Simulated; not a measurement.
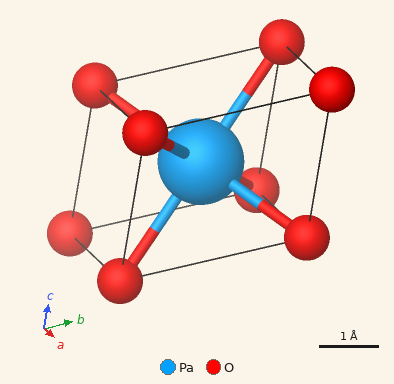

An orthographic ball-and-stick view of the structure, slightly off an axis. The edges of the simulation cell are marked.

```
CELL_PARAMETERS angstrom
0.00000 2.46720 2.46720
2.46720 0.00000 2.46720
2.46720 2.46720 0.00000
ATOMIC_POSITIONS crystal
Pa 0.50000 0.50000 0.50000
O 0.00000 0.00000 0.00000
```

The numbers come from an electronic-structure code, DFT PBE, scalar-relativistic, plane waves, PAW, using a kinetic-energy cutoff of 420 eV, a 12×12×12 sampling of the Brillouin zone, Gaussian smearing of 0.05 eV, collinear spins. The state is ferromagnetic.

How charged are the atoms, by the Bader scheme?

Answer. Pa +1.40 e; O -1.40 e.

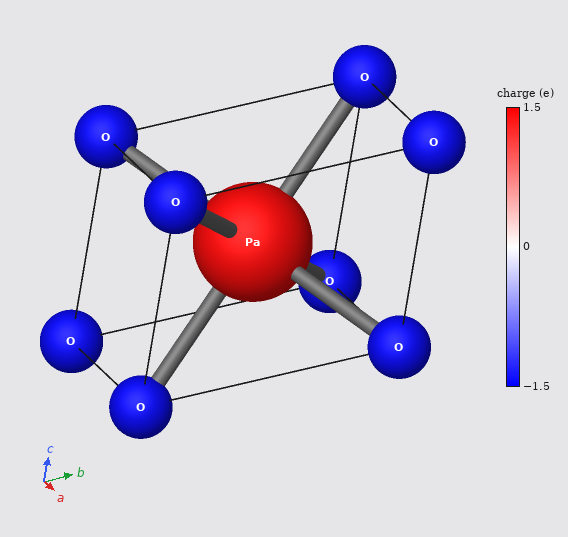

The atoms coloured by those charges.

The initial geometry was a structure type known for this compound. Earlier steps of the study may have refined or changed the cell and positions. It was run through an electronic-structure code as a DFT input.

Timing: the run behind this (2 atoms in its input, 2 SCF iterations) needed 13 s on 2 threads (processor not recorded). The program was a development build.
